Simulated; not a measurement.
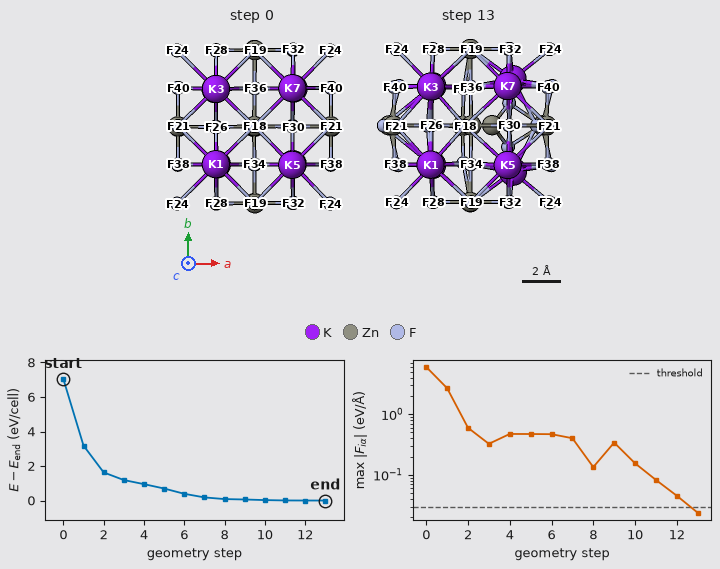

First and last geometry of a relaxation of a defect cell of composition K8Zn9F24, with the history of the run. The picture is a ball-and-stick view of the atoms within 5.8 Å of the atom that moves most (axes of the cell of the calculation (origin shifted)), seen along the c axis.

These are results of DFT, PBEsol, PAW, plane waves, not measurements.

Input
```yaml
crystal:
  lattice:
    - [8.104526, 0.000000, 0.000000]
    - [0.000000, 8.104526, 0.000000]
    - [0.000000, 0.000000, 8.104526]
  atoms:
    - { symbol: K, position: [0.997572, 0.003294, 0.999070] }
    - { symbol: K, position: [0.004082, 0.001938, 0.499448] }
    - { symbol: K, position: [0.998741, 0.494788, 0.003702] }
    - { symbol: K, position: [0.996353, 0.492888, 0.502734] }
    - { symbol: K, position: [0.496326, 0.998852, 0.003054] }
    - { symbol: K, position: [0.499561, 0.003620, 0.501546] }
    - { symbol: K, position: [0.497198, 0.499526, 0.997082] }
    - { symbol: K, position: [0.505055, 0.497496, 0.502175] }
    - { symbol: Zn, position: [0.245033, 0.246783, 0.254139] }
    - { symbol: Zn, position: [0.248657, 0.252193, 0.748879] }
    - { symbol: Zn, position: [0.249882, 0.749293, 0.252329] }
    - { symbol: Zn, position: [0.252846, 0.747846, 0.746587] }
    - { symbol: Zn, position: [0.751808, 0.247629, 0.248429] }
    - { symbol: Zn, position: [0.749934, 0.250332, 0.754928] }
    - { symbol: Zn, position: [0.748042, 0.752339, 0.246916] }
    - { symbol: Zn, position: [0.754411, 0.746923, 0.750351] }
    - { symbol: Zn, position: [0.252668, 0.247908, 0.503652] }
    - { symbol: F, position: [0.249091, 0.251550, 0.001501] }
    - { symbol: F, position: [0.250614, 0.747716, 0.999809] }
    - { symbol: F, position: [0.251507, 0.747876, 0.503400] }
    - { symbol: F, position: [0.751313, 0.253344, 0.996515] }
    - { symbol: F, position: [0.747195, 0.250998, 0.498992] }
    - { symbol: F, position: [0.747901, 0.753532, 0.002017] }
    - { symbol: F, position: [0.744773, 0.746210, 0.502907] }
    - { symbol: F, position: [0.997887, 0.248380, 0.254167] }
    - { symbol: F, position: [0.997911, 0.244060, 0.753813] }
    - { symbol: F, position: [0.000409, 0.745796, 0.249733] }
    - { symbol: F, position: [0.000573, 0.748395, 0.753113] }
    - { symbol: F, position: [0.498056, 0.252945, 0.248777] }
    - { symbol: F, position: [0.498890, 0.249117, 0.752438] }
    - { symbol: F, position: [0.501033, 0.748008, 0.251312] }
    - { symbol: F, position: [0.503551, 0.752472, 0.747623] }
    - { symbol: F, position: [0.251961, 0.000689, 0.246115] }
    - { symbol: F, position: [0.247968, 0.001280, 0.751447] }
    - { symbol: F, position: [0.251336, 0.498537, 0.250896] }
    - { symbol: F, position: [0.252318, 0.499003, 0.747636] }
    - { symbol: F, position: [0.749012, 0.999000, 0.249380] }
    - { symbol: F, position: [0.749321, 0.002107, 0.749258] }
    - { symbol: F, position: [0.751369, 0.502708, 0.249378] }
    - { symbol: F, position: [0.748695, 0.502195, 0.745753] }
    - { symbol: F, position: [0.500259, 0.499140, 0.251730] }
  symmetry: { detect: false }
kpoints:
  mp_grid: { grid: [1, 1, 1], shift: [0.25, 0.25, 0.25] }
hamiltonian:
  xc: pbesol
scf:
  occupations: { method: fermi_dirac, width: 0.01 }
relax:
  f_tol: 0.03
  max_steps: 80
  escape_saddle: false
  adjacent_minimum: "off"
output:
  forces: true
  eigenvalues: true
  populations: true
```

Run as
```bash
dft run in.yaml --threads 8 --pin off --max-ram 13300MiB --runs-dir r --events-out ev --progress --plain
```

Q: Read the history and describe the run.

A: It converged. Over 13 geometry steps the energy falls by 7.037 eV per cell of the calculation. The largest force component goes from 6 to 0.024 eV/Å. The atom that moves furthest is Zn17 (1.23 Å along [2 0 −1]). Largest moves by element: Zn 1.23 Å, F 1.12 Å, K 0.57 Å. The cell doesn't change. Some distances before and after: Zn17–F41 3.513 → 1.997 Å, K8–F29 2.855 → 4.173 Å, K7–F29 2.856 → 3.924 Å, K2–Zn17 2.834 → 3.840 Å. New near contacts form: Zn13–F41 (2.88 → 2.12 Å), Zn17–F29 (2.87 → 2.00 Å), Zn17–F41 (3.51 → 2.00 Å). Near contacts open: K7–F29 (2.86 → 3.92 Å), K8–F29 (2.85 → 4.17 Å), Zn9–F29 (2.05 → 2.70 Å). Bond angles that change, for instance: K7–F41–K8 179.5° → 127.1°, F29–Zn13–F39 88.7° → 136.6°, K5–F29–K6 89.4° → 124.3°.

| step | E − E(0), meV/atom | largest force component, eV/Å |
| --- | --- | --- |
| 0 | 0.00 | 6.0247 |
| 1 | -93.98 | 2.6900 |
| 2 | -131.87 | 0.5980 |
| 3 | -142.65 | 0.3249 |
| 4 | -148.45 | 0.4726 |
| 5 | -154.63 | 0.4715 |
| 6 | -162.09 | 0.4687 |
| 7 | -167.19 | 0.4019 |
| 8 | -169.56 | 0.1342 |
| 9 | -170.15 | 0.3404 |
| 10 | -170.98 | 0.1550 |
| 11 | -171.49 | 0.0825 |
| 12 | -171.60 | 0.0452 |
| 13 | -171.62 | 0.0237 |

Limits of the set-up: the periodic images lie only 8.1 Å apart, so the values are limited by the cell's size.

The PBEsol relaxation behind this (41 atoms in its input) took 26 s of wall time on 8 threads of Intel Xeon Gold 6455B. The host was shared with other jobs. The program was a development build.
